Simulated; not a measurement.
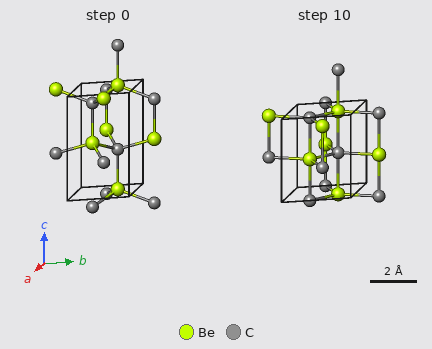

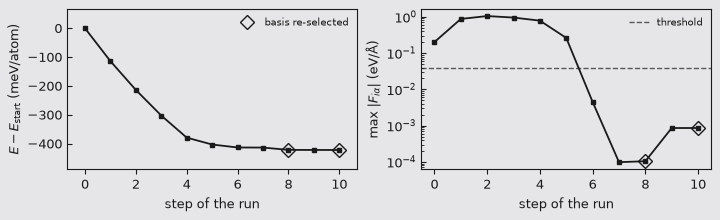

First and last geometry of a relaxation of solid BeC (a generated structure, set up in P6_3mc) (coarse preliminary run), with the history of the run. The picture is a ball-and-stick view of the cell of the calculation, seen slightly off an axis.

Level of theory: DFT PBE, scalar-relativistic, plane waves, PAW. Set-up: plane-wave cutoff 420 eV; k-point mesh 9 × 9 × 4; occupations gaussian; smearing width 0.1 eV; no spin polarisation; cell and atoms relaxed; force threshold 0.04 eV/Å; at most 70 steps.

Q: Did the run converge, and what did it change?

A: It converged. The largest moves relative to the cell, 0.21 Å, are those of Be and C atoms. By element the largest moves are Be 0.21 Å, C 0.21 Å. The drawn cell changes as follows: a = b 2.838 → 3.179 Å (+12.0 %), c 4.657 → 3.715 Å (−20.2 %); the volume changes by +0.1 %. Some distances before and after: Be–C 2.864 → 1.858 Å, Be–C 1.724 → 1.835 Å, Be–C 1.793 → 1.858 Å. New near contacts form: Be–C (2.86 → 1.86 Å). Bond angles that change, for instance: C–Be–C 108.1° → 90.0°, Be–C–Be 108.1° → 90.0°, C–Be–C 110.8° → 120.0°. The space group (tolerance 0.01 Å) goes from P6_3mc (No. 186) to P6_3/mmc (No. 194). The energy falls by 422 meV per atom in 8 accepted moves (10 points after the start). The largest force component goes from 0.2 to 0.00086 eV/Å. Pressure: 17.81 GPa at the start and 0.08 GPa at the end. The SCF was repeated twice at an unchanged geometry on a basis and grid sized afresh for the cell, which shifted the energy by 8.0 meV per atom at most.

```tsv
step	E − E(0), meV/atom	largest force component, eV/Å	pressure, GPa	volume, Å³/atom	note
0	0.00	0.2019	17.81	8.119	
1	-114.03	0.8748	6.11	8.544	
2	-213.71	1.0505	-4.84	8.922	
3	-302.49	0.9538	-8.26	8.832	
4	-378.91	0.7841	-6.56	8.503	
5	-402.83	0.2616	1.80	8.056	
6	-413.10	0.0045	1.39	8.004	
7	-413.38	0.0001	0.02	8.075	
8	-421.40	0.0001	0.97	8.075	same geometry, new basis
9	-421.67	0.0009	0.06	8.130	
10	-421.77	0.0009	0.08	8.130	same geometry, new basis
```

Time and hardware: the PBE cell relaxation behind this (4 atoms in its input) took 18 s of wall time on one thread of Intel Xeon Platinum 8259CL (Skylake/Cascade Lake), with a peak memory of 0.36 GiB. The command was `dft run input.yaml --threads 1 --pin off --max-ram 2048MiB --backend cpu --events-out ev --progress --plain --runs-dir out`. The host was shared, so the time is rough. The program was a development build.
